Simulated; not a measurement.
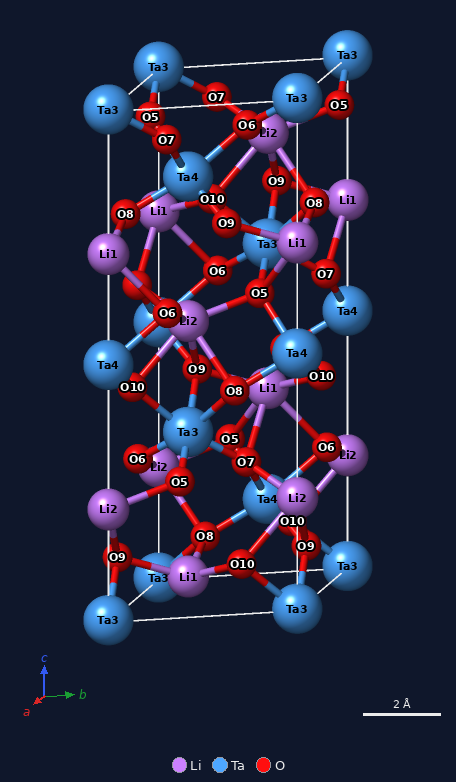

The input geometry of run 1 (ball-and-stick view of the cell 3 times as large as that of the calculation, set on its symmetry axes, seen slightly off an axis; atoms are numbered from 1 in the order of the input).

**Two runs on LiTaO$_{3}$**

System: LiTaO$_{3}$ (R3c, 10 atoms in the cell).
Method of run 1: DFT PBEsol, spin-orbit coupling, plane waves, PAW.

The structure was built on a prototype by a generator; it need not be a known phase. Text and figures count atoms from 1; the logs count them from 0 in places.

The input, run 1:
```yaml
crystal:
  lattice:
    - [2.5699067588, 1.483736359, 4.5904275414]
    - [-2.5699067588, 1.483736359, 4.5904275414]
    - [0.0, -2.967472718, 4.5904275414]
  atoms:
    - { symbol: Li, position: [0.2790702231, 0.2790702231, 0.2790702231] }
    - { symbol: Li, position: [0.7790702231, 0.7790702231, 0.7790702231] }
    - { symbol: Ta, position: [-0.0040694144, -0.0040694144, -0.0040694144] }
    - { symbol: Ta, position: [0.4959305856, 0.4959305856, 0.4959305856] }
    - { symbol: O, position: [0.1138342405, 0.3612944308, 0.72168552] }
    - { symbol: O, position: [0.72168552, 0.1138342405, 0.3612944308] }
    - { symbol: O, position: [0.3612944308, 0.72168552, 0.1138342405] }
    - { symbol: O, position: [0.22168552, 0.8612944308, 0.6138342405] }
    - { symbol: O, position: [0.8612944308, 0.6138342405, 0.22168552] }
    - { symbol: O, position: [0.6138342405, 0.22168552, 0.8612944308] }
basis:
  ecutwfc: 420
kpoints:
  mp_grid: { grid: [6, 6, 6] }
  band_path:
    path:
      - [0.0, 0.0, 0.0]
      - [-0.5, -0.5, -0.5]
      - [-0.5, -0.2363158368, -0.7636841632]
      - [-0.2363158368, 0.2363158368, -0.5]
      - [0.0, 0.0, -0.5]
      - [0.0, 0.3681579184, -0.3681579184]
      - [-0.3681579184, 0.0, -0.6318420816]
      - [-0.5, 0.0, -0.5]
      - [0.135417, 0.166667, 0.177083]
    npoints: 1
hamiltonian:
  xc: pbesol
scf:
  occupations: { method: gaussian, width: 0.02 }
  n_extra_bands: 16
output:
  eigenvalues: true
  write_density: true
  write_potential: true
  elf: true
  volumetric_format: npy
magnetization:
  noncollinear: true
  spin_orbit: true
```

Command:
```bash
dft run input.yaml --threads 2 --pin off --max-ram 5120MiB --backend cpu --events-out ev --progress --plain --runs-dir out
```

Hardware: 2 threads of Intel Xeon @ 2.50GHz (Skylake/Cascade Lake), 189 GiB of memory available, shared host.

Output, shortened to warnings, some set-up lines, iterations and results (run 1):
```
Basis set: ecut = 420 eV, 2079 PW (Γ)
Symmetry: 6 space group operations + 6 with time reversal
k-points: 32 of 216 (time reversal used)
Initial density: superposition of atomic densities (chi_scale 0.1, normalization cell, long waves kept (reshape's long-wave potential 0.00 eV rms))
[...]
SCF iter   1: F=—  HF=-23441.092737 eV  |F-HF|=—  |Δ(HF+E_count)|=         —  Δρ=6.13e-2  dr2=3.02e0  dr2_m=0.00e0 (ungated)  ethr=3.10e-3  |M|=0.00e0 ∫|m|=0.00e0 μB  …
SCF iter   2: F=—  HF=-23440.714656 eV  |F-HF|=—  |Δ(HF+E_count)|=   3.78e-1  Δρ=4.19e-2  dr2=1.22e0  dr2_m=0.00e0 (ungated)  ethr=3.10e-3  |M|=0.00e0 ∫|m|=0.00e0 μB  …
SCF iter   3: F=—  HF=-23440.551210 eV  |F-HF|=—  |Δ(HF+E_count)|=   1.63e-1  Δρ=1.45e-2  dr2=1.99e-1  dr2_m=0.00e0 (ungated)  ethr=1.80e-3  |M|=0.00e0 ∫|m|=0.00e0 μB  …
SCF iter   4: F=—  HF=-23440.532919 eV  |F-HF|=—  |Δ(HF+E_count)|=   1.83e-2  Δρ=3.12e-3  dr2=1.04e-2  dr2_m=0.00e0 (ungated)  ethr=2.93e-4  |M|=0.00e0 ∫|m|=0.00e0 μB  …
SCF iter   5: F=—  HF=-23440.537871 eV  |F-HF|=—  |Δ(HF+E_count)|=   4.95e-3  Δρ=5.57e-4  dr2=3.91e-4  dr2_m=0.00e0 (ungated)  ethr=1.53e-5  |M|=0.00e0 ∫|m|=0.00e0 μB  …
SCF iter   6: F=—  HF=-23440.538113 eV  |F-HF|=—  |Δ(HF+E_count)|=   2.41e-4  Δρ=1.24e-4  dr2=1.95e-5  dr2_m=0.00e0 (ungated)  ethr=5.75e-7  |M|=0.00e0 ∫|m|=0.00e0 μB  …
SCF iter   7: F=—  HF=-23440.538133 eV  |F-HF|=—  |Δ(HF+E_count)|=   2.00e-5  Δρ=3.18e-5  dr2=1.22e-6  dr2_m=0.00e0 (ungated)  ethr=2.87e-8  |M|=0.00e0 ∫|m|=0.00e0 μB  …
SCF iter   8: F=-23440.538134 eV  HF=-23440.538134 eV  |F-HF|=3.36e-8  |Δ(HF+E_count)|=   1.30e-6  Δρ=6.58e-6  dr2=4.52e-8  dr2_m=0.00e0 (ungated)  ethr=1.47e-10  |M|=0.00e0 …
SCF 1 converged in 8 iterations: F = -23440.538134 eV  dr2 = 4.52e-8
NSCF: frozen V_eff on 9 k-points
SCF converged after 8 iterations
Magnetization: |M| = 0.0000 μB,  M = (+0.0000, +0.0000, +0.0000) μB
Absolute magnetization: 0.0000 μB (∫|m|)
  site 0: m = (+0.0000, +0.0000, +0.0000) μB, |m| = 0.0000 μB  (R = 0.84 Å)
  site 1: m = (+0.0000, +0.0000, +0.0000) μB, |m| = 0.0000 μB  (R = 0.84 Å)
  site 2: m = (+0.0000, +0.0000, +0.0000) μB, |m| = 0.0000 μB  (R = 0.79 Å)
  site 3: m = (+0.0000, +0.0000, +0.0000) μB, |m| = 0.0000 μB  (R = 0.79 Å)
  site 4: m = (+0.0000, +0.0000, +0.0000) μB, |m| = 0.0000 μB  (R = 0.79 Å)
  site 5: m = (+0.0000, +0.0000, +0.0000) μB, |m| = 0.0000 μB  (R = 0.79 Å)
  site 6: m = (+0.0000, +0.0000, +0.0000) μB, |m| = 0.0000 μB  (R = 0.79 Å)
  site 7: m = (+0.0000, +0.0000, +0.0000) μB, |m| = 0.0000 μB  (R = 0.79 Å)
  site 8: m = (+0.0000, +0.0000, +0.0000) μB, |m| = 0.0000 μB  (R = 0.79 Å)
  site 9: m = (+0.0000, +0.0000, +0.0000) μB, |m| = 0.0000 μB  (R = 0.79 Å)
Free energy (F): -23440.538134 eV
Harris-Foulkes:  -23440.538134 eV  (|F-HF|=3.36e-8)
Internal energy: -23440.538134 eV  (E = F + TS)
E sigma→0 (E₀):  -23440.538134 eV
Fermi energy:    9.504296 eV
--- Per-component energies (eV) ---
  E_band       = -594.841682
  E_kinetic    = 1821.592478
  E_local      = -3971.619872  (includes V_loc(G=0)·N_el)
  E_nonlocal   = 250.878634
  E_hartree    = 1383.723633
  E_xc         = -891.114981
  E_vxc        = -994.848407  (∫ρ·V_xc dr)
  E_paw        = -17537.433908  (= ΣΔE_a)
  E_vpaw       = -468.307688  (= ΣTr[D̂ρ^β])
  E_aug_tail   = 0.015112  (compensation charges beyond the density's cutoff)
  E_ewald      = -4497.227783
  E_core_change = 0.648553  (= ΣΔE_core)
  E_smearing   = -0.000000  (= −TS)
  E_closure    = -0.000000  (closes the sum)
  Σ components = -23440.538134   (vs F -23440.538134, Δ=0.00e0)
```

For run 2 the input was changed thus:
```diff
-  n_extra_bands: 16
+  n_extra_bands: 8
+  forces: true
+  stress: true
-magnetization:
-  noncollinear: true
-  spin_orbit: true
```

How does run 2 compare with run 1?

Spin–orbit coupling is switched off. The total energies belong to different models, so their difference says nothing on which is more stable or more accurate. The gap on the mesh goes from 3.67 to 3.80 eV. The SCF takes 7 iterations against 8. On the same kind of shared host run 2 took about 0.19 times as long. The two runs start from different initial densities, which also moves the count.

Output, shortened to warnings, some set-up lines, iterations and results (run 2):
```
Basis set: ecut = 420 eV, 2079 PW (Γ), exchange–correlation on 80×80×80 points (8 copies of the dense FFT grid, shifted against one another)
Symmetry: 6 space group operations
k-points: 32 of 216 (time reversal used)
Initial density: superposition of atomic densities (neutral atoms: chi_scale 0, normalization atom), corrected by the library's trained network
[...]
SCF iter   1: F=—  HF=-23396.408113 eV  |F-HF|=—  |Δ(HF+E_count)|=         —  Δρ=1.80e-2  dr2=2.96e-1  ethr=1.77e-3  ⟨swp⟩=6.8  Hψ=5861  notcnv=0  defer=2
SCF iter   2: F=—  HF=-23396.339958 eV  |F-HF|=—  |Δ(HF+E_count)|=   6.82e-2  Δρ=4.11e-3  dr2=1.12e-2  ethr=4.35e-4  ⟨swp⟩=2.4  Hψ=2389  notcnv=0  defer=60
SCF iter   3: F=—  HF=-23396.337602 eV  |F-HF|=—  |Δ(HF+E_count)|=   2.36e-3  Δρ=1.25e-3  dr2=9.75e-4  ethr=1.64e-5  ⟨swp⟩=2.0  Hψ=2160  notcnv=0  defer=60
SCF iter   4: F=—  HF=-23396.337710 eV  |F-HF|=—  |Δ(HF+E_count)|=   1.08e-4  Δρ=2.09e-4  dr2=4.63e-5  ethr=1.43e-6  ⟨swp⟩=2.6  Hψ=2386  notcnv=0  defer=60
SCF iter   5: F=—  HF=-23396.337722 eV  |F-HF|=—  |Δ(HF+E_count)|=   1.12e-5  Δρ=4.12e-5  dr2=2.29e-6  ethr=6.81e-8  ⟨swp⟩=2.0  Hψ=1896  notcnv=0  defer=60
SCF iter   6: F=—  HF=-23396.337722 eV  |F-HF|=—  |Δ(HF+E_count)|=   6.18e-7  Δρ=1.69e-5  dr2=3.69e-7  ethr=3.37e-9  ⟨swp⟩=2.8  Hψ=2296  notcnv=0  defer=60
SCF iter   7: F=-23396.337722 eV  HF=-23396.337722 eV  |F-HF|=2.67e-9  |Δ(HF+E_count)|=   1.35e-7  Δρ=3.16e-6  dr2=1.18e-8  ethr=1.47e-10  ⟨swp⟩=14.8  Hψ=9253  notcnv=0
SCF 1 converged in 7 iterations: F = -23396.337722 eV  dr2 = 1.18e-8
NSCF: frozen V_eff on 9 k-points
SCF converged after 7 iterations
Free energy (F): -23396.337722 eV
Harris-Foulkes:  -23396.337722 eV  (|F-HF|=2.67e-9)
Internal energy: -23396.337722 eV  (E = F + TS)
E sigma→0 (E₀):  -23396.337722 eV
Fermi energy:    9.544047 eV
--- Per-component energies (eV) ---
  E_band       = -589.522648
  E_kinetic    = 1821.786850
  E_local      = -3971.508481  (includes V_loc(G=0)·N_el)
  E_nonlocal   = 257.766293
  E_hartree    = 1383.461896
  E_xc         = -891.718033
  E_vxc        = -995.242817  (∫ρ·V_xc dr)
  E_paw        = -17499.552580  (= ΣΔE_a)
  E_vpaw       = -469.263642  (= ΣTr[D̂ρ^β])
  E_aug_tail   = 0.015095  (compensation charges beyond the density's cutoff)
  E_ewald      = -4497.227783
  E_core_change = 0.639020  (= ΣΔE_core)
  E_smearing   = -0.000000  (= −TS)
  E_closure    = -0.000000  (closes the sum)
  Σ components = -23396.337722   (vs F -23396.337722, Δ=0.00e0)
--- Forces (eV/Å), atoms counted from 1 ---
  atom   1  Li     0.00000000    -0.00000000     0.00017557
  atom   2  Li     0.00000000    -0.00000000     0.00017557
  atom   3  Ta    -0.00000000    -0.00000000     0.00163408
  atom   4  Ta     0.00000000    -0.00000000     0.00163408
  atom   5  O      0.00084231    -0.00263683    -0.00060715
  atom   6  O      0.00186240     0.00204788    -0.00060715
  atom   7  O     -0.00270472     0.00058895    -0.00060715
  atom   8  O      0.00270472     0.00058895    -0.00060715
  atom   9  O     -0.00084231    -0.00263683    -0.00060715
  atom  10  O     -0.00186240     0.00204788    -0.00060715
  max |Σ_I F_I| component: 2.36e-5 eV/Å
--- Stress (GPa, compression-positive) ---
       -0.019587      -0.000000       0.000000
        0.000000      -0.019587       0.000000
        0.000000       0.000000      -0.009227
  P = ⅓ Tr σ = -0.0161 GPa (-0.161 kbar)
```

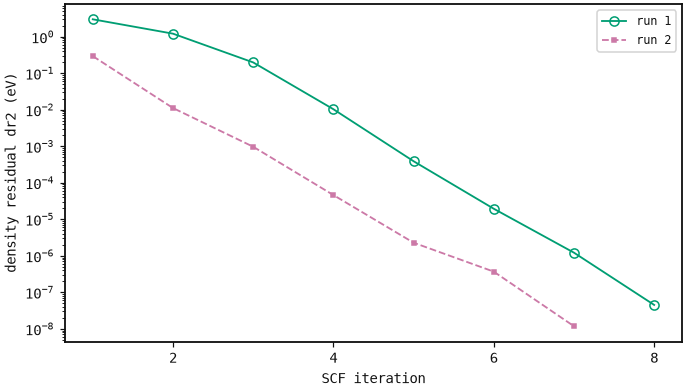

Convergence of the two runs: density residual dr2 against the SCF iteration. Run 1 takes 8 iterations in all, and run 2 takes 7.

The two runs side by side:

```csv
quantity,run 1,run 2
outcome,converged,converged
free energy per atom (eV),−2344.0538,−2339.6338
gap on the mesh (eV),3.67,3.80
net moment of the cell (μB),0.00,–
absolute moment of the cell (μB),0.00,–
SCF iterations,8,7
irreducible k-points,32,32
plane waves at Γ,2079,2079
pressure (GPa),–,−0.02
largest force (eV/Å),–,0.003
wall time (shared host),2.1 min,24 s
```

For run 2: Spin–orbit coupling is left out, which matters for Ta.
